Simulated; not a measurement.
```xyz
16
Lattice="-5.5186 -3.1862 -0.0001 1.8405 -3.1879 0.0000 0.0002 0.0001 15.7348" Properties=species:S:1:pos:R:3 pbc="T T T"
Ga   -3.6712   -4.2448    2.7737
Ga   -1.8504   -1.0683    2.7674
Ga   -3.6840   -2.1270   10.5193
Ga    0.0095   -2.1197   10.5186
Ga   -3.6559   -4.2360    5.2181
Ga   -1.8698   -1.0795    5.2074
Ga   -3.7006   -2.1366   12.9705
Ga    0.0300   -2.1079   12.9645
S    -3.6729   -4.2458    9.4619
S    -1.8406   -1.0627    9.4849
Se   -3.6865   -2.1284    1.5391
Se    0.0036   -2.1231    1.5639
S    -3.6760   -4.2476   14.0261
Se   -1.8350   -1.0594   14.1739
S    -3.6808   -2.1251    6.2728
Se   -0.0047   -2.1280    6.4160
```

Space group Pm; a generated structure, not necessarily the stable one.

Theory: DFT PBE+D3(BJ), scalar-relativistic, plane waves, PAW.

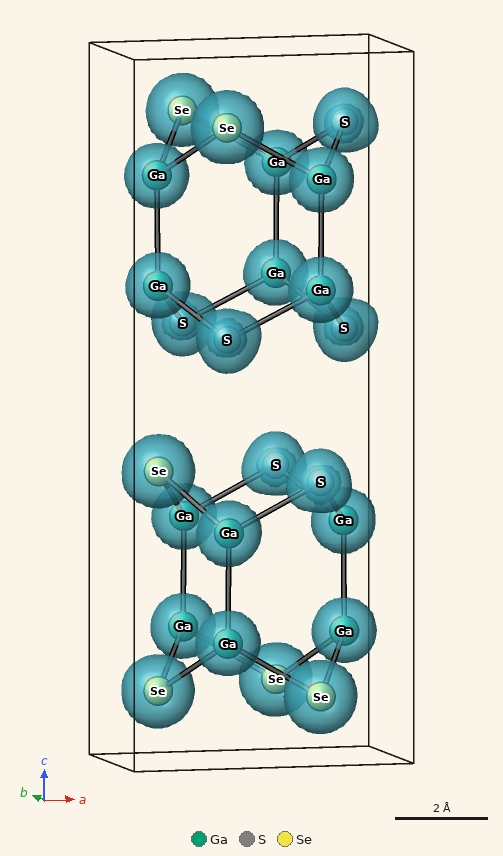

Ga₂SeS. Isosurface of the valence electron density at 1 e/Å³ (cyan), seen slightly off an axis. Sticks mark near contacts.

Question: What does this surface tell about the bonding?

Answer: At this value the density breaks into separate islands; it holds about 65 % of the electrons treated as valence (semicore included). It bridges none of the near contacts. It is pinched off along the shortest Ga–S (2.35 Å), Ga–Ga (2.44 Å) and Ga–Se (2.45 Å) contacts. On the grid the lowest density along these lines, outside the cores, is 0.51 e/Å³ (Ga–S, 2.35 Å), 0.45 e/Å³ (Ga–Ga, 2.44 Å) and 0.47 e/Å³ (Ga–Se, 2.45 Å).

Question: Does the calculation make it a metal, or give it a gap?

Answer: It is gapped, with a Kohn–Sham gap of 1.2 eV on the k-point mesh (the band edges may lie off the mesh, which would make the gap smaller).

Run time: the PBE+D3(BJ) cell relaxation behind this (16 atoms in its input) took 4.2 min on 4 threads of Intel Xeon Platinum 8375C (Ice Lake), with a peak memory of 2.1 GiB. Launch command: `dft run input.yaml --threads 4 --pin off --max-ram 10240MiB --backend cpu --events-out ev --progress --plain --runs-dir out`. The host was shared, and the program was a development build.
